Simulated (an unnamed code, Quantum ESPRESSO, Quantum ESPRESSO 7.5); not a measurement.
## Ballistic transmission: Bi chain with one bond drawn out by 0.3 Å

Wanted: the transmission near the Fermi level and the conductance of this junction: Bi chain with one bond drawn out by 0.3 Å.

Calculated with Quantum ESPRESSO 7.5; plane-wave DFT, PBEsol, PseudoDojo norm-conserving pseudopotentials (cross-check by the unnamed code with PAW datasets).

## (1) The structure

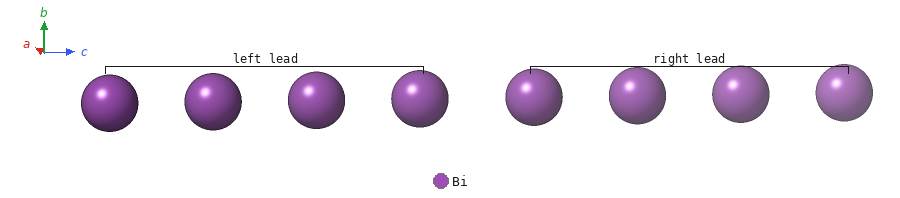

Start, viewed from the side, with the c axis across the page; bismuth purple.

The cell holds 8 atoms: 8 Bi. Cell: a = 7.500 Å, b = 7.500 Å, c = 23.500 Å, α = 90.0°, β = 90.0°, γ = 90.0°. Regions: left lead, 4 atoms (4 Bi); right lead, 4 atoms (4 Bi). Vacuum lies along a and b. The structure is stacked along c, and the current runs across the ab planes.

## (2) Ground state

One periodic cell holds a stretch of lead, the junction and more lead; the atoms stay as built.

File scf.in:

```
&control
  prefix = 'scf'
  outdir = './out'
  pseudo_dir = './pseudo'
  calculation = 'scf'
  tprnfor = .true.
/
&system
  ibrav = 0
  nat = 8
  ntyp = 1
  ecutwfc = 58
  ecutrho = 232
  occupations = 'smearing'
  smearing = 'mv'
  degauss = 0.01
/
&electrons
  conv_thr = 1e-07
  mixing_beta = 0.25
  electron_maxstep = 120
  mixing_mode = 'local-TF'
/
ATOMIC_SPECIES
  Bi  208.9804  Bi.dojo-sr-pbesol-0.4.1-standard.upf
CELL_PARAMETERS angstrom
  7.50000000000000 0.00000000000000 0.00000000000000
  0.00000000000000 7.50000000000000 0.00000000000000
  0.00000000000000 0.00000000000000 23.50000000000000
ATOMIC_POSITIONS crystal
  Bi  0.500000000000 0.500000000000 0.000000000000
  Bi  0.500000000000 0.500000000000 0.123404255319
  Bi  0.500000000000 0.500000000000 0.246808510638
  Bi  0.500000000000 0.500000000000 0.370212765957
  Bi  0.500000000000 0.500000000000 0.506382978723
  Bi  0.500000000000 0.500000000000 0.629787234043
  Bi  0.500000000000 0.500000000000 0.753191489362
  Bi  0.500000000000 0.500000000000 0.876595744681
K_POINTS automatic
  1 1 3 0 0 0
```

Launch:

```console
$ OMP_NUM_THREADS=1 mpirun -n 4 pw.x -nk 1 -in scf.in > scf.out
```

Output:

```text
Program PWSCF v.7.5 starts
[citation notice left out]

     Parallel version (MPI & OpenMP), running on       4 processor cores
     Number of MPI processes:                 4
     Threads/MPI process:                     1

     MPI processes distributed on     1 nodes
[...]
Current dimensions of program PWSCF are:
     Max number of different atomic species (ntypx) = 10
     Max number of k-points (npk) =  40000
     Max angular momentum in pseudopotentials (lmaxx) =  4
     Message from routine setup:
     using ibrav=0 with symmetry is DISCOURAGED, use correct ibrav instead

     R & G space division:  proc/nbgrp/npool/nimage =       4
     Subspace diagonalization in iterative solution of the eigenvalue problem:
     a serial algorithm will be used

     Parallelization info
     --------------------
     sticks:   dense  smooth     PW     G-vecs:    dense   smooth      PW
     Min         926     926    237               133086   133086   16965
     Max         927     927    238               133105   133105   16968
     Sum        3705    3705    949               532367   532367   67865

     Using Slab Decomposition

     bravais-lattice index     =            0
     lattice parameter (alat)  =      14.1729  a.u.
     unit-cell volume          =    8920.4547 (a.u.)^3
     number of atoms/cell      =            8
     number of atomic types    =            1
     number of electrons       =       120.00
     number of Kohn-Sham states=           72
     kinetic-energy cutoff     =      58.0000  Ry
     charge density cutoff     =     232.0000  Ry
     scf convergence threshold =      1.0E-07
     mixing beta               =       0.2500
     number of iterations used =            8  local-TF  mixing
     Exchange-correlation= PBESOL
                           (   1   4  10   8   0   0   0)

     celldm(1)=  14.172946  celldm(2)=   0.000000  celldm(3)=   0.000000
     celldm(4)=   0.000000  celldm(5)=   0.000000  celldm(6)=   0.000000

     crystal axes: (cart. coord. in units of alat)
               a(1) = (   1.000000   0.000000   0.000000 )
               a(2) = (   0.000000   1.000000   0.000000 )
               a(3) = (   0.000000   0.000000   3.133333 )

     reciprocal axes: (cart. coord. in units 2 pi/alat)
               b(1) = (  1.000000  0.000000  0.000000 )
               b(2) = (  0.000000  1.000000  0.000000 )
               b(3) = (  0.000000  0.000000  0.319149 )

     PseudoPot. # 1 for Bi read from file:
     ./pseudo/Bi.dojo-sr-pbesol-0.4.1-standard.upf
     Pseudo is Norm-conserving + core correction, Zval = 15.0
     Generated using ONCVPSP code by D. R. Hamann
     Using radial grid of 1472 points,  6 beta functions with:
                l(1) =   0
                l(2) =   0
                l(3) =   1
                l(4) =   1
                l(5) =   2
                l(6) =   2

     atomic species   valence    mass     pseudopotential
     Bi               15.00   208.98040     Bi( 1.00)

      8 Sym. Ops. (no inversion) found

   Cartesian axes

     site n.     atom                  positions (alat units)
         1        Bi     tau(   1) = (   0.5000000   0.5000000   0.0000000  )
         2        Bi     tau(   2) = (   0.5000000   0.5000000   0.3866667  )
         3        Bi     tau(   3) = (   0.5000000   0.5000000   0.7733333  )
         4        Bi     tau(   4) = (   0.5000000   0.5000000   1.1600000  )
         5        Bi     tau(   5) = (   0.5000000   0.5000000   1.5866667  )
         6        Bi     tau(   6) = (   0.5000000   0.5000000   1.9733333  )
         7        Bi     tau(   7) = (   0.5000000   0.5000000   2.3600000  )
         8        Bi     tau(   8) = (   0.5000000   0.5000000   2.7466667  )

     number of k points=     2  Marzari-Vanderbilt smearing, width (Ry)=  0.0100
                       cart. coord. in units 2pi/alat
        k(    1) = (   0.0000000   0.0000000   0.0000000), wk =   0.6666667
        k(    2) = (   0.0000000   0.0000000   0.1063830), wk =   1.3333333

     Dense  grid:   532367 G-vectors     FFT dimensions: (  72,  72, 216)

     Estimated max dynamical RAM per process >     241.36 MB

     Estimated total dynamical RAM >     965.45 MB

     Initial potential from superposition of free atoms

     starting charge     119.9939, renormalised to     120.0000

     negative rho (up, down):  2.707E-07 0.000E+00
     Starting wfcs are   72 randomized atomic wfcs

     total cpu time spent up to now is        1.6 secs

     per-process dynamical memory:   146.5 Mb

     Self-consistent Calculation

     iteration #  1     ecut=    58.00 Ry     beta= 0.25
     Davidson diagonalization with overlap
     ethr =  1.00E-02,  avg # of iterations =  6.5

     Threshold (ethr) on eigenvalues was too large:
     Diagonalizing with lowered threshold

     Davidson diagonalization with overlap
     ethr =  1.85E-05,  avg # of iterations = 10.5

     total cpu time spent up to now is       12.5 secs

     total energy              =   -1310.02660141 Ry
     estimated scf accuracy    <       0.04285194 Ry

     iteration #  2     ecut=    58.00 Ry     beta= 0.25
[...]
total energy              =   -1310.01459953 Ry
     estimated scf accuracy    <       0.02880454 Ry

     iteration #  3     ecut=    58.00 Ry     beta= 0.25
[...]
total energy              =   -1310.01831559 Ry
     estimated scf accuracy    <       0.00156552 Ry

     iteration #  4     ecut=    58.00 Ry     beta= 0.25
[...]
total energy              =   -1310.01824596 Ry
     estimated scf accuracy    <       0.00082310 Ry

     iteration #  5     ecut=    58.00 Ry     beta= 0.25
[...]
negative rho (up, down):  1.058E-06 0.000E+00

[...]
total energy              =   -1310.01825709 Ry
     estimated scf accuracy    <       0.00026684 Ry

     iteration #  6     ecut=    58.00 Ry     beta= 0.25
[...]
negative rho (up, down):  4.889E-06 0.000E+00

[...]
total energy              =   -1310.01827735 Ry
     estimated scf accuracy    <       0.00003773 Ry

     iteration #  7     ecut=    58.00 Ry     beta= 0.25
[...]
negative rho (up, down):  4.391E-07 0.000E+00

[...]
total energy              =   -1310.01828192 Ry
     estimated scf accuracy    <       0.00002288 Ry

     iteration #  8     ecut=    58.00 Ry     beta= 0.25
[...]
negative rho (up, down):  1.886E-06 0.000E+00

[...]
total energy              =   -1310.01828488 Ry
     estimated scf accuracy    <       0.00000091 Ry

     iteration #  9     ecut=    58.00 Ry     beta= 0.25
[...]
total energy              =   -1310.01828476 Ry
     estimated scf accuracy    <       0.00000058 Ry

     iteration # 10     ecut=    58.00 Ry     beta= 0.25
[...]
End of self-consistent calculation

          k = 0.0000 0.0000 0.0000 ( 66575 PWs)   bands (ev):

   -24.5842 -24.4946 -24.4132 -24.2448 -24.2448 -24.2232 -24.2137 -24.2137
   -24.1824 -24.1824 -24.1481 -24.1181 -24.1181 -24.0932 -24.0928 -24.0928
   -24.0924 -24.0884 -24.0884 -24.0867 -24.0862 -24.0735 -24.0731 -24.0570
   -24.0566 -24.0550 -24.0546 -24.0527 -24.0523 -24.0478 -24.0474 -24.0210
   -24.0210 -24.0070 -24.0070 -23.9775 -23.9775 -23.9470 -23.9025 -23.8156
   -13.2219 -12.9992 -12.8342 -12.1870 -11.9927 -10.9258 -10.7193  -9.9059
    -5.1846  -3.6556  -3.4310  -3.0062  -3.0062  -2.7420  -2.7420  -2.6206
    -2.6206  -1.8817  -1.8817  -1.7603  -1.7603  -0.6977  -0.6977  -0.5643
    -0.5643  -0.3223  -0.0906   0.1251   0.1251   1.5285   1.7764   1.7978

          k = 0.0000 0.0000 0.1064 ( 66556 PWs)   bands (ev):

   -24.5801 -24.5117 -24.3815 -24.2715 -24.2437 -24.2437 -24.2183 -24.2183
   -24.1737 -24.1737 -24.1321 -24.1321 -24.0958 -24.0932 -24.0929 -24.0927
   -24.0924 -24.0866 -24.0861 -24.0735 -24.0731 -24.0720 -24.0720 -24.0567
   -24.0563 -24.0554 -24.0550 -24.0525 -24.0521 -24.0478 -24.0474 -24.0375
   -24.0375 -23.9944 -23.9944 -23.9943 -23.9813 -23.9813 -23.8684 -23.8252
   -13.2072 -13.0633 -12.7151 -12.4028 -11.7183 -11.2627 -10.3985 -10.0239
    -4.9833  -4.3674  -2.9828  -2.9828  -2.8434  -2.8434  -2.5445  -2.4557
    -2.4557  -2.1503  -2.1503  -1.4481  -1.4481  -1.4098  -1.0335  -1.0335
    -0.2670  -0.2670   0.0306   0.0306   1.0490   1.5561   1.6474   1.9410

     the Fermi energy is    -1.5010 ev

!    total energy              =   -1310.01828469 Ry
     estimated scf accuracy    <       0.00000008 Ry
     smearing contrib. (-TS)   =      -0.00295088 Ry
     internal energy E=F+TS    =   -1310.01533381 Ry

     The total energy is F=E-TS. E is the sum of the following terms:
     one-electron contribution =   -1340.78748300 Ry
     hartree contribution      =     689.22367639 Ry
     xc contribution           =    -342.38676267 Ry
     ewald contribution        =    -316.06476453 Ry

     convergence has been achieved in  10 iterations

     Forces acting on atoms (cartesian axes, Ry/au):

     atom    1 type  1   force =     0.00000000    0.00000000   -0.00458984
     atom    2 type  1   force =     0.00000000    0.00000000   -0.00162168
     atom    3 type  1   force =     0.00000000    0.00000000    0.01674300
     atom    4 type  1   force =     0.00000000    0.00000000    0.00617118
     atom    5 type  1   force =     0.00000000    0.00000000   -0.00617236
     atom    6 type  1   force =     0.00000000    0.00000000   -0.01674166
     atom    7 type  1   force =     0.00000000    0.00000000    0.00162377
     atom    8 type  1   force =     0.00000000    0.00000000    0.00458759

     Total force =     0.026157     Total SCF correction =     0.000209

[...]
=------------------------------------------------------------------------------=
   JOB DONE.
=------------------------------------------------------------------------------=
```

It took 53 s on 4 MPI ranks of Arm Neoverse V2, shared host; peak memory 1.2 GiB.

Numbers from this step:

| Quantity | Value |
| --- | --- |
| free energy | -17823.7068 eV |
| Fermi energy | -1.501 eV |

The program's own clock; routines nest. Time by routine:

```
     routine  wall time (s)  calls
       PWSCF          52.18      1
   electrons          49.73      1
     c_bands          37.32     11
     cegterg          36.44     22
       h_psi          26.56     99
        fftw          22.13   9358
    vloc_psi          20.13     99
     mix_rho           6.79     11
    sum_band           4.68     11
        ffts           3.89    988
      calbec            3.5    107
  add_vuspsi           3.07     99
h_psi:calbec           3.06     99
    init_run            1.6      1
```

The run needed 10 iterations to bring the estimated error under 1e-07 Ry; the largest force on any atom, held or free, is 0.43 eV/Å.

(Continued in part 2 of 3.)

[Logs are printed without paths, hosts, clocks, repeated set-up lines and the standing remarks that a program may print on its own settings, such as how far it seeks lower states.]

[Hosts, paths, dates, database ids (printed as entryN), source tags and the programs' standing remarks are cut or masked in the printed files.]

[Maps of the electrostatic potential energy from the unnamed code leave out the sawtooth potential of an applied field or a dipole correction, so their vacuum need not be flat; planar profiles and work functions include it.]
